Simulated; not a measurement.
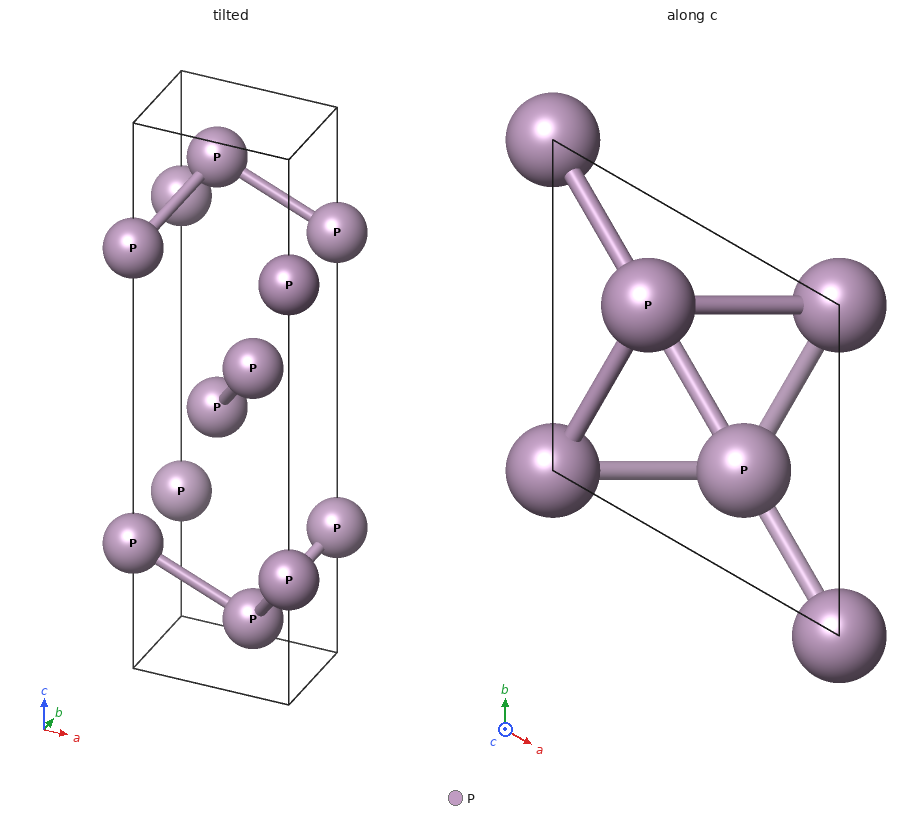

Shown here is a ball-and-stick view of the crystal, taken slightly off an axis and along the c axis. The wireframe shows the conventional unit cell. Cell: a = 3.48 Å, b = 3.48 Å, c = 9.20 Å, α = 90.00°, β = 90.00°, γ = 120.00°.

Source of the structure: a structure type filled with this element by a generator (whether the element takes this form wasn't checked). Earlier steps of the study may have refined or changed the cell and positions. A calculation with the program used it as input.

Describe the arrangement of the atoms.

The element is phosphorus. Space group R-3m (No. 166), lattice rhombohedral (trigonal R). In terms of structure types, this is α-arsenic (A7) type. The cell holds six atoms. The neighbours of P are three P in a trigonal pyramidal arrangement at about 2.3 Å. The bonds build P layers parallel to (001).

Theory: DFT r2SCAN, scalar-relativistic, plane waves, PAW. Numerical settings: a kinetic-energy cutoff of 500 eV, k-points about 0.11 Å⁻¹ apart, Gaussian smearing of 0.1 eV, no spin polarisation.

Classify it as metallic or gapped, with the value.

A metal: bands cross the Fermi level.

Can this geometry be taken as optimised?

No. The largest force is 0.20 eV/Å, on P. The pressure is -1.2 GPa, so the cell would contract.

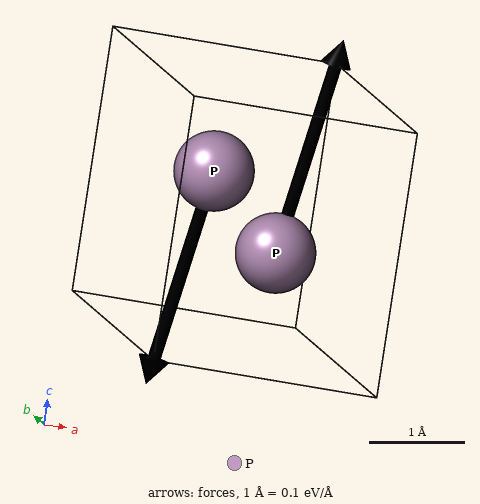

The forces as arrows. The run's cell of 2 atoms is drawn, so axes and origin can differ from the first picture.

Run time: the r2SCAN single point behind this (2 atoms in its input) took 3.4 min of wall time on one thread of Arm Neoverse V1, with a peak memory of 1.4 GiB. Command: `dft run input.yaml --threads 1 --pin off --max-ram 2560MiB --backend cpu --events-out ev --progress --plain --runs-dir out`. The host was shared, and the program was a development build.
